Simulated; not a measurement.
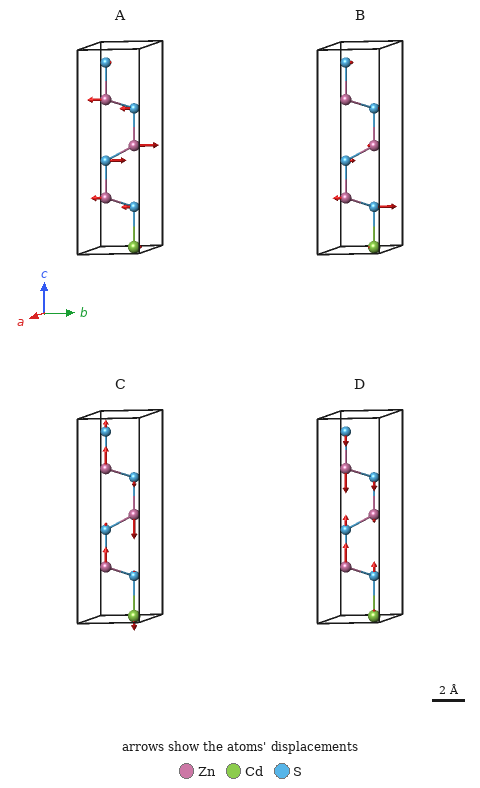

Four optical modes of crystalline Zn3CdS4 (a generated structure) at the zone centre, in no order (one member of each degenerate set). The red arrows are the displacements of the atoms (eigenvector over the root of the mass), of arbitrary overall length and sign. Style: ball-and-stick. Shown: the cell of the calculation, slightly off an axis.

The calculation used DFT PBE, scalar-relativistic, plane waves, PAW. Settings: plane-wave cutoff 420 eV; k-point mesh 12 × 12 × 2; occupations fixed; no spin polarisation.

Frequencies are those without the non-analytic (LO–TO) term.

Question: Order them from the lowest to the highest frequency (imaginary ones first).

Answer: A (66 cm⁻¹), D (132 cm⁻¹), C (177 cm⁻¹), B (241 cm⁻¹). A, E: All motion is along b; it mainly bends the S–Zn, Cd–S bonds; the kinetic energy is shared as Zn 74 %, S 24 %, Cd 2 %. D, A₁: All motion is along c; the kinetic energy is shared as Zn 78 %, S 21 %, Cd 1 %. C, A₁: All motion is along c; the kinetic energy is shared as Zn 82 %, Cd 14 %, S 4 %. B, E: All motion is along b; it stretches the S–Zn bonds (2.39 Å); the kinetic energy is shared as S 69 %, Zn 30 %, Cd 1 %.

The PBE phonon run behind this took 16 min on 4 threads of AMD EPYC 7R43 (Zen 3), with a peak memory of 3.2 GiB. Command: `dft run input.yaml --threads 4 --pin off --max-ram 8192MiB --backend cpu --events-out ev --progress --plain --runs-dir out`. The host was shared, so the time is rough. The program was a development build.
